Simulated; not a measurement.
## Run report: La$_{5}$O, geometry relaxation (part 2 of 3)

The same run, continued: La$_{5}$O (P-62m, 6 atoms in the cell); DFT PBE, scalar-relativistic, plane waves, PAW, no spin polarisation; cutoff 420 eV, 6×6×8 k-mesh, Gaussian smearing of 0.1 eV. The structure was made by a generator, so it may or may not be a known phase.

Geometry of the input (Å; fractional positions):
```
6.7723  0.0000  0.0000
-3.3862  5.8650  0.0000
0.0000  0.0000  5.5040
La 0.5031  0.0000  0.0000
La 0.6667  0.3333  0.5000
La 0.4969  0.4969  0.0000
La 0.3333  0.6667  0.5000
La -0.0000  0.5031  0.0000
O  0.0000  0.0000  0.5000
```

**Log, continued**
```
relax step  22: F+E_penalty+E_count = -31817.85326895 eV  Δ(F+E_penalty+E_count) = -8.413e-3 eV  max|allowed force component| = 9.144e-3 eV/Å  Δτ_max = 0.0087 Å  P = +0.010 GPa  Ω = 183.807 Å³  energy of the carried Pulay correction = -1.662e-3 eV  (7 SCF iters, dr2 threshold 6.00e-7 eV, accepted)
SCF 23 converged in 6 iterations: F = -31817.853454 eV  dr2 = 1.30e-8
relax step  23: F+E_penalty+E_count = -31817.85345369 eV  Δ(F+E_penalty+E_count) = -1.847e-4 eV  max|allowed force component| = 2.531e-4 eV/Å  Δτ_max = 0.0012 Å  P = -0.002 GPa  Ω = 183.690 Å³  energy of the carried Pulay correction = -1.606e-3 eV  (6 SCF iters, dr2 threshold 1.66e-8 eV, accepted)
iter 1 solved again at ethr=1.43e-7 eV; its pass at ethr=3.10e-3 eV (dr2=8.73e-5 eV) is discarded
SCF iter   1: F=—  HF=-31817.855209 eV  |F-HF|=—  |Δ(HF+E_count)|=         —  Δρ=8.43e-5  dr2=1.73e-6  ethr=1.43e-7  ⟨swp⟩=5.3  Hψ=10821  notcnv=0
preconditioner: auto → Kerker (q_TF=auto, 2.270 Å⁻¹)  [metal: Δε(μ)=0.014 eV  Ē_g=11.784 eV  σ=0.100 eV  W_gap=0.08  n_scr=32 (ndim 8)  ℏωp=19.6 eV  f_vac=0.000  D(μ)=10.81/eV (n_scr^D=104)]
SCF iter   2: F=—  HF=-31817.855403 eV  |F-HF|=—  |Δ(HF+E_count)|=   1.94e-4  Δρ=4.20e-5  dr2=7.19e-7  ethr=2.84e-9  ⟨swp⟩=2.1  Hψ=2190  notcnv=0
SCF iter   3: F=—  HF=-31817.855408 eV  |F-HF|=—  |Δ(HF+E_count)|=   4.72e-6  Δρ=2.01e-5  dr2=8.65e-8  ethr=1.18e-9  ⟨swp⟩=2.0  Hψ=2085  notcnv=0
SCF iter   4: F=—  HF=-31817.855409 eV  |F-HF|=—  |Δ(HF+E_count)|=   1.24e-6  Δρ=9.15e-7  dr2=9.16e-10  ethr=1.42e-10  ⟨swp⟩=2.0  Hψ=2179  notcnv=0
SCF iter   5: F=—  HF=-31817.855409 eV  |F-HF|=—  |Δ(HF+E_count)|=   1.10e-9  Δρ=2.84e-7  dr2=1.57e-10  ethr=1.50e-12  ⟨swp⟩=2.1  Hψ=2394  notcnv=0
SCF iter   6: F=-31817.855409 eV  HF=-31817.855409 eV  |F-HF|=1.09e-11  |Δ(HF+E_count)|=  8.00e-11  Δρ=6.60e-8  dr2=1.51e-11  ethr=1.00e-12  ⟨swp⟩=7.9  Hψ=6701  notcnv=0
SCF 24 converged in 6 iterations: F = -31817.855409 eV  dr2 = 1.51e-11
relax step  24: F+E_penalty+E_count = -31817.85540928 eV  Δ(F+E_penalty+E_count) = -1.956e-3 eV  max|allowed force component| = 3.241e-4 eV/Å  Δτ_max = 0.0000 Å  P = +0.016 GPa  Ω = 183.690 Å³  stress off target by 2.05e-2 GPa  SCF on the basis re-selected at this cell (its energy is not comparable with the rows above)  (6 SCF iters)
```

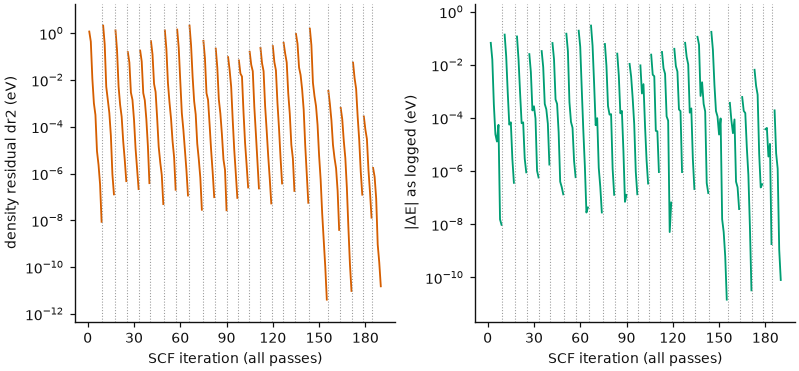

*Convergence of the self-consistent field: density residual dr2 and size of the energy change against the SCF iteration. The dotted lines part the SCF passes of the relaxation: geometry steps, rejected trials and re-solves on a re-selected basis.*

The 24 passes take 6 to 12 iterations each, 190 in all.

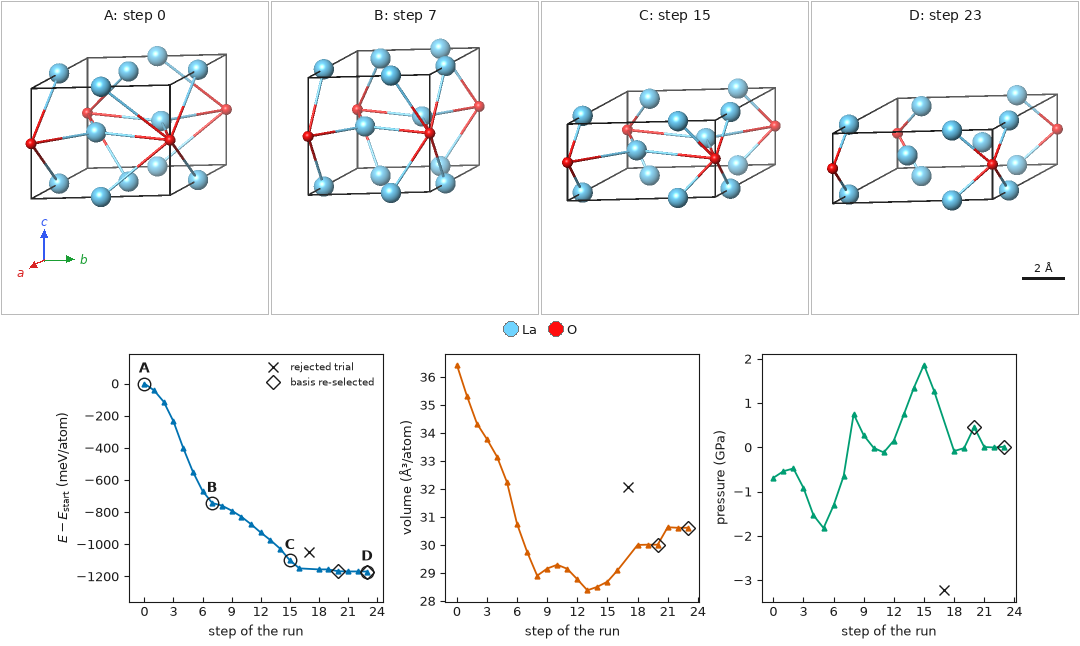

*Frames of the relaxation (ball-and-stick view of the cell of the calculation, seen slightly off an axis) above the curves, on which the letters mark them (the first geometry is step 0 here and step 1 in the log).*

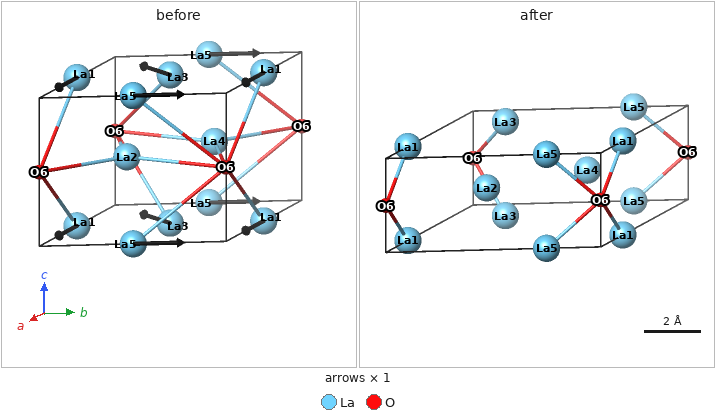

*Before (left) and after (right) the relaxation, at one scale (ball-and-stick view of the cell of the calculation, seen slightly off an axis). The black arrows give the displacements (without the part carried along by the change of the cell), at true length.*

The largest moves relative to the cell, 1.90 Å, are those of La1, La3 and La5. O stays in place. The volume changes by −16.0 %, with a = b 6.772 → 7.797 Å (+15.1 %), c 5.504 → 3.489 Å (−36.6 %). Among the contacts that change: La1–O6 4.347 → 2.632 Å, La2–O6 3.910 → 4.501 Å. New near contacts form: La1–O6 (4.35 → 2.63 Å), La3–O6 (4.35 → 2.63 Å), La5–O6 (4.35 → 2.63 Å). Among the angles that change: O6–La3–O6 78.6° → 83.1°, La1–O6–La1 78.6° → 83.1°, La1–O6–La3 84.2° → 80.8°. The space group stays P-62m (No. 189). Over 21 geometry steps the energy falls by 1169 meV per atom. The largest force component goes from 0.059 to 0.00032 eV/Å. Pressure: −0.69 GPa at the start and 0.02 GPa at the end. The line search rejected the trial step at point 17 (counted from 0) and went back. The energy change given includes the shifts at the re-selections in mid-walk, which come without any move. A last SCF at the same geometry on a re-selected plane-wave basis shifts the energy by −0.3 meV per atom. (Atoms are counted from 1 in the order of the input.)

```
basis re-selected at this cell: Δ(F+E_penalty+E_count) = -1.956e-3 eV, ΔP = +0.018 GPa vs the last step (what re-selecting the basis moved, of the pressure what is left beyond the Pulay correction that the steps carried, after the strain that the cell walked since its last selection, with what the two solves' SCF thresholds leave and, on support functions, any second-order correction that the steps lacked; it is no measure of the basis error at this ecutwfc). This SCF's stress stands 2.05e-2 GPa from its target on what of the cell is left free (relax.cell.stress_tol is 5.00e-2 GPa) and its largest allowed force component is 3.24e-4 eV/Å (relax.f_tol is 1.00e-2 eV/Å): within both
SCF converged after 6 iterations
Free energy (F): -31817.855409 eV
Harris-Foulkes:  -31817.855409 eV  (|F-HF|=1.09e-11)
Internal energy: -31817.801356 eV  (E = F + TS)
E sigma→0 (E₀):  -31817.828383 eV
Entropy (-TS):   -0.054053 eV (-9.009 meV/atom)
Fermi energy:    11.514530 eV
--- Per-component energies (eV) ---
  E_band       = -192.338419
  E_kinetic    = 1147.754115
  E_local      = -2258.298123  (includes V_loc(G=0)·N_el)
  E_nonlocal   = 525.306500
  E_hartree    = 789.897348
  E_xc         = -772.777401
  E_vxc        = -835.525484  (∫ρ·V_xc dr)
  E_paw        = -27239.639943  (= ΣΔE_a)
  E_vpaw       = -351.372621  (= ΣTr[D̂ρ^β])
  E_aug_tail   = 0.002376  (compensation charges beyond the density's cutoff)
  E_ewald      = -4010.046228
  E_smearing   = -0.054053  (= −TS)
  E_closure    = 0.000000  (closes the sum)
  Σ components = -31817.855409   (vs F -31817.855409, Δ=0.00e0)
--- Forces (eV/Å), atoms counted from 1 ---
  atom   1  La    -0.00032408    -0.00000000     0.00000000
  atom   2  La    -0.00000000     0.00000000    -0.00000000
  atom   3  La     0.00016204     0.00028066    -0.00000000
  atom   4  La    -0.00000000     0.00000000    -0.00000000
  atom   5  La     0.00016204    -0.00028066     0.00000000
  atom   6  O     -0.00000000    -0.00000000     0.00000000
  max |Σ_I F_I| component: 5.55e-17 eV/Å
--- Stress (GPa, compression-positive) ---
        0.020468      -0.000000       0.000000
       -0.000000       0.020468       0.000000
        0.000000       0.000000       0.007338
  P = ⅓ Tr σ = 0.0161 GPa (0.161 kbar)
--- Band table (eV; the first three rows and the last of 35) ---
  k-point 0: bands = ["-21.4903", "-21.2346", "-21.2346", "-21.0867", "-20.9920", "-7.9902", "-5.9216", "-5.9216", "-5.3327", "-5.3327", "-4.8517", "-4.6670", "-4.4770", "-4.3910", "-4.3910", "-4.3150", "-4.3150", "-4.2696", "-4.2696", "-4.1534", "-3.9757", "6.9751", "7.0654", "7.0654", "8.9861", "9.8059", "10.3947", "10.3947", "10.4944", "11.1432", "11.1432", "11.6633", "12.3277", "12.3277", "12.5149", "12.8800", "12.8800"]
  k-point 1: bands = ["-21.4568", "-21.2133", "-21.2133", "-21.0654", "-20.9823", "-7.9563", "-5.8537", "-5.8537", "-5.3068", "-5.3068", "-5.0078", "-4.9452", "-4.6248", "-4.6099", "-4.6099", "-4.3916", "-4.3916", "-4.2461", "-4.1979", "-4.1979", "-3.9432", "6.8691", "7.1311", "7.1311", "9.3400", "10.2956", "10.5228", "10.5228", "11.0517", "11.3466", "11.3466", "11.8931", "11.9184", "11.9184", "12.6389", "12.6389", "12.7004"]
  k-point 2: bands = ["-21.3709", "-21.1613", "-21.1613", "-21.0135", "-20.9623", "-7.8951", "-5.6802", "-5.6802", "-5.5408", "-5.3891", "-5.3891", "-5.2783", "-4.9818", "-4.8653", "-4.8653", "-4.4806", "-4.4806", "-4.3276", "-4.2213", "-4.2213", "-4.0886", "6.7615", "7.1490", "7.1490", "10.0860", "10.8107", "10.8107", "11.3131", "11.3131", "11.3986", "11.6159", "11.6159", "12.1474", "12.1870", "12.1870", "12.2916", "12.4087"]
  k-point 34: bands = ["-21.2276", "-21.0872", "-21.0872", "-20.9442", "-20.9442", "-7.9137", "-5.8638", "-5.8638", "-5.8236", "-5.8236", "-5.7078", "-5.3098", "-4.9852", "-4.9852", "-4.7220", "-4.7116", "-4.5874", "-4.5874", "-4.3696", "-4.3696", "-4.1924", "6.7550", "6.9359", "6.9359", "10.1356", "10.5940", "10.5940", "10.6425", "10.6425", "11.1967", "11.4428", "11.8252", "12.0508", "12.0508", "12.4532", "12.4532", "12.9205"]
--- Relaxed structure (22 steps of the walk, 21 accepted, 2 SCFs on fresh bases) ---
  F+E_penalty+E_count = -31817.85540928 eV   max|allowed force component| = 3.241e-4 eV/Å   (the final SCF, on the basis selected at the relaxed cell)
  cell:  # Å, volume = 183.6898 Å³
    - [7.7966179823420765, 3.323352993171612e-9, -2.6916097445606936e-17]
    - [-3.898308994049146, 6.752069234649136, 1.3458048732739492e-17]
    - [-2.1875008868033728e-17, -6.0721225323417855e-33, 3.489328906538662]
  atoms:
    - { symbol: La, position: [0.7473250909563228, 1.3917203687785645e-17, 5.559410981192538e-18] }
    - { symbol: La, position: [0.6666666666666667, 0.33333333333333337, 0.5] }
    - { symbol: La, position: [0.2526749090436773, 0.2526749090436774, -2.779705488544022e-18] }
    - { symbol: La, position: [0.33333333333333337, 0.6666666666666667, 0.5] }
    - { symbol: La, position: [2.880467344175337e-37, 0.747325090956323, -2.779705492648516e-18] }
    - { symbol: O, position: [3.562402950983999e-18, 2.594187104132972e-18, 0.5] }
```

**Trajectory as extended XYZ (Å, eV, eV/Å), 24 frames, from step=1 to step=24**
```
6
Lattice="6.7723 0.0000 0.0000 -3.3862 5.8650 0.0000 0.0000 0.0000 5.5040" Properties=species:S:1:pos:R:3:forces:R:3 step=1 energy=-31810.83938 pressure_GPa=-0.69
La    3.4075    0.0000    0.0000    0.0586   0.0000   0.0000
La    3.3862    1.9550    2.7520    0.0000   0.0000   0.0000
La    1.6824    2.9141    0.0000   -0.0293  -0.0508   0.0000
La    0.0000    3.9100    2.7520    0.0000   0.0000   0.0000
La   -1.7037    2.9510    0.0000   -0.0293   0.0508   0.0000
O     0.0000    0.0000    2.7520    0.0000   0.0000   0.0000
6
Lattice="6.5634 0.0000 0.0000 -3.2817 5.6841 0.0000 0.0000 0.0000 5.6817" Properties=species:S:1:pos:R:3:forces:R:3 step=2 energy=-31811.09271 pressure_GPa=-0.54
La    3.3483    0.0000    0.0000    0.2114   0.0000   0.0000
La    3.2817    1.8947    2.8409    0.0000   0.0000   0.0000
La    1.6076    2.7844    0.0000   -0.1057  -0.1831   0.0000
La    0.0000    3.7894    2.8409    0.0000   0.0000   0.0000
La   -1.6741    2.8997    0.0000   -0.1057   0.1831   0.0000
O     0.0000    0.0000    2.8409    0.0000   0.0000   0.0000
6
Lattice="6.3739 0.0000 0.0000 -3.1869 5.5199 0.0000 0.0000 0.0000 5.8559" Properties=species:S:1:pos:R:3:forces:R:3 step=3 energy=-31811.52067 pressure_GPa=-0.47
La    3.4158    0.0000    0.0000    0.8203   0.0000   0.0000
La    3.1869    1.8400    2.9279    0.0000   0.0000   0.0000
La    1.4791    2.5618    0.0000   -0.4102  -0.7104   0.0000
La    0.0000    3.6800    2.9279    0.0000   0.0000   0.0000
La   -1.7079    2.9581    0.0000   -0.4102   0.7104   0.0000
O     0.0000    0.0000    2.9279    0.0000   0.0000   0.0000
6
Lattice="6.2959 0.0000 0.0000 -3.1479 5.4524 0.0000 0.0000 0.0000 5.9042" Properties=species:S:1:pos:R:3:forces:R:3 step=4 energy=-31812.24984 pressure_GPa=-0.91
La    3.5549    0.0000    0.0000    1.5704   0.0000   0.0000
La    3.1479    1.8175    2.9521    0.0000   0.0000   0.0000
La    1.3705    2.3737    0.0000   -0.7852  -1.3600   0.0000
La    0.0000    3.6349    2.9521    0.0000   0.0000   0.0000
La   -1.7774    3.0786    0.0000   -0.7852   1.3600   0.0000
O     0.0000    0.0000    2.9521    0.0000   0.0000   0.0000
6
Lattice="6.2208 0.0000 0.0000 -3.1104 5.3874 0.0000 0.0000 0.0000 5.9357" Properties=species:S:1:pos:R:3:forces:R:3 step=5 energy=-31813.23690 pressure_GPa=-1.53
La    3.6917    0.0000    0.0000    1.6289   0.0000   0.0000
La    3.1104    1.7958    2.9678    0.0000   0.0000   0.0000
La    1.2646    2.1903    0.0000   -0.8145  -1.4107   0.0000
La    0.0000    3.5916    2.9678    0.0000   0.0000   0.0000
La   -1.8459    3.1971    0.0000   -0.8145   1.4107   0.0000
O     0.0000    0.0000    2.9678    0.0000   0.0000   0.0000
6
Lattice="6.1220 0.0000 0.0000 -3.0610 5.3018 0.0000 0.0000 0.0000 5.9589" Properties=species:S:1:pos:R:3:forces:R:3 step=6 energy=-31814.12519 pressure_GPa=-1.82
La    3.8095    0.0000    0.0000    1.2543   0.0000   0.0000
La    3.0610    1.7673    2.9794    0.0000   0.0000   0.0000
La    1.1563    2.0027    0.0000   -0.6272  -1.0863   0.0000
La    0.0000    3.5346    2.9794    0.0000   0.0000   0.0000
La   -1.9048    3.2991    0.0000   -0.6272   1.0863   0.0000
O     0.0000    0.0000    2.9794    0.0000   0.0000   0.0000
6
Lattice="5.9930 0.0000 0.0000 -2.9965 5.1901 0.0000 0.0000 0.0000 5.9316" Properties=species:S:1:pos:R:3:forces:R:3 step=7 energy=-31814.84633 pressure_GPa=-1.31
La    3.9061    0.0000    0.0000    0.9956   0.0000   0.0000
La    2.9965    1.7300    2.9658    0.0000   0.0000   0.0000
La    1.0434    1.8073    0.0000   -0.4978  -0.8622   0.0000
La    0.0000    3.4601    2.9658    0.0000   0.0000   0.0000
La   -1.9530    3.3828    0.0000   -0.4978   0.8622   0.0000
O     0.0000    0.0000    2.9658    0.0000   0.0000   0.0000
```

The PBE cell relaxation behind this (6 atoms in its input) took 29 min on one thread of Intel Xeon at 2.5 GHz (Skylake/Cascade Lake), with a peak memory of 0.59 GiB. Command: `dft run input.yaml --threads 1 --pin off --max-ram 2560MiB --backend cpu --events-out ev --progress --plain --runs-dir out`. The host was shared, so the time is rough. The program was a development build.
